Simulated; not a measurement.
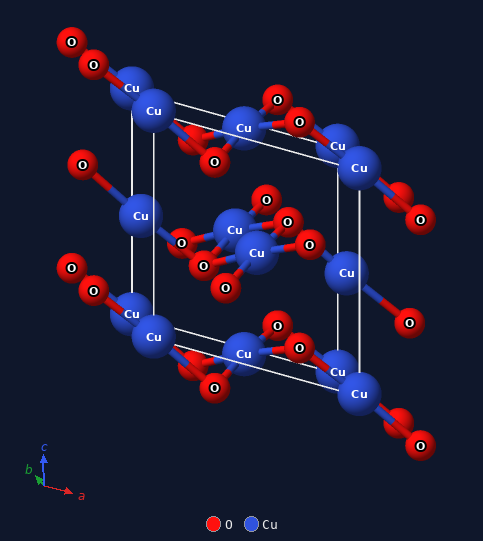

This ball-and-stick model is shown slightly off an axis. Thin lines show the simulation cell, with boundary atoms drawn in all their periodic places. A few atoms beyond the faces are included.

```yaml
crystal:
  lattice:
    - [5.63269, 0.01800, -0.00557]
    - [0.00861, 2.69505, 0.00306]
    - [-1.81905, 0.00051, 5.59398]
  atoms:
    - { symbol: O, position: [0.29873, 0.51072, 0.34919] }
    - { symbol: O, position: [0.70970, 0.01027, 0.13903] }
    - { symbol: O, position: [0.70846, 0.50665, 0.64633] }
    - { symbol: O, position: [0.29499, 0.97827, 0.85888] }
    - { symbol: Cu, position: [0.50377, 0.01813, 0.50757] }
    - { symbol: Cu, position: [0.49421, 0.51558, 0.00704] }
    - { symbol: Cu, position: [0.00148, 0.01491, 0.00920] }
    - { symbol: Cu, position: [0.99264, 0.51726, 0.49161] }
```

The numbers come from DFT, PAW plane waves, PBE, using plane waves up to 420 eV, the zone sampled with 4×7×3 points, Fermi-Dirac smearing of 0.1 eV, collinear spins.

### What charge does Bader's analysis assign to each element?

Cu +0.74 to +1.21 e; O -0.98 e.

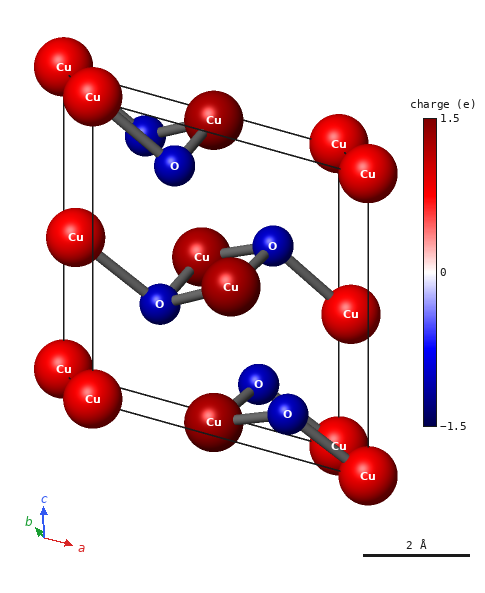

The atoms coloured by those charges.

Where the cell comes from: a generated cell, made by substituting some atoms of a known structure, with the atoms shaken. No relaxation was applied. It went into a calculation with the program.

At this level of theory the cell isn't at rest (compressed, at 8 GPa and force components up to 3.0 eV/Å), so its distances can differ from those at equilibrium, the more so the softer the solid.

The run behind this (8 atoms in its input) took 2.9 min of wall time on one thread (processor not recorded). The program was a development build.
